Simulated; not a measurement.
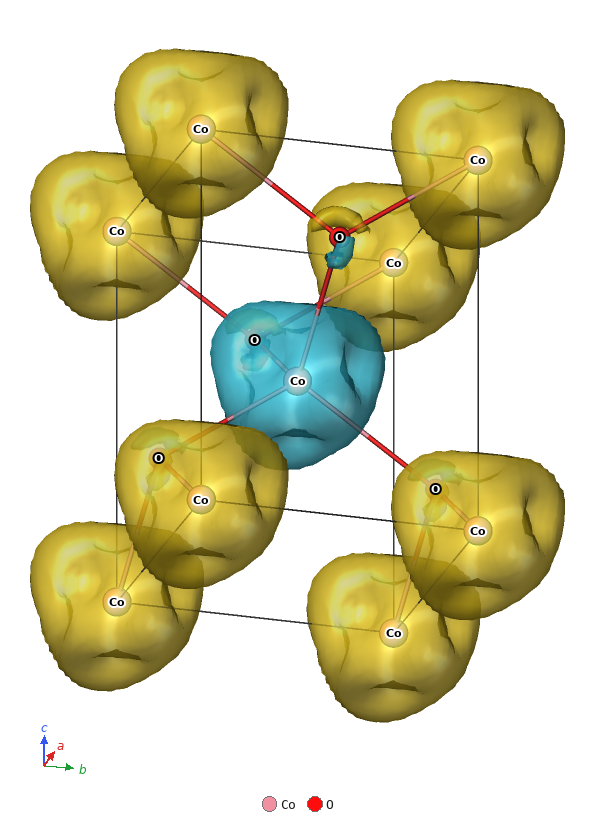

Figure 1: CoO. Isosurfaces of the spin density at +0.1 (yellow) and −0.1 e/Å³ (cyan), seen at an oblique angle. Sticks mark near contacts.

Space group I-4m2; started from the zincblende prototype, which need not be the ambient phase; spin-polarised.

Computed with DFT r2SCAN, scalar-relativistic, plane waves, PAW.

In a PAW calculation such maps are meaningful between the atoms, not at the nuclei.

```cif
data_structure
_symmetry_space_group_name_H-M 'P 1'
_symmetry_Int_Tables_number 1
_cell_length_a 3.2042
_cell_length_b 3.2042
_cell_length_c 4.4163
_cell_angle_alpha 90.000
_cell_angle_beta 90.000
_cell_angle_gamma 90.000
_cell_volume 45.34
loop_
_atom_site_label
_atom_site_type_symbol
_atom_site_fract_x
_atom_site_fract_y
_atom_site_fract_z
_atom_site_occupancy
Co1 Co 0.00000 0.00000 0.00000 1
O1 O 0.00000 0.50000 0.75000 1
Co2 Co 0.50000 0.50000 0.50000 1
O2 O 0.50000 0.00000 0.25000 1
```

Where is the spin, and how is it ordered?

Answer. The spin density sits on Co: +2.3 μB and −2.3 μB in one cell of 4 atoms: antiferromagnetic in this solution, which needn't be the ground state, with some nearest magnetic neighbours parallel and some opposed. The cell of the calculation (4 atoms) carries 0.0 μB of net spin moment.

Cost: the r2SCAN single point behind this (4 atoms in its input) took 55 s of wall time on 2 threads of Arm Neoverse V2, with a peak memory of 0.68 GiB. Launch command: `dft run input.yaml --threads 2 --pin off --max-ram 2662MiB --backend cpu --events-out ev --progress --plain --runs-dir out`. The host was shared, so the time is rough. The program was a development build.
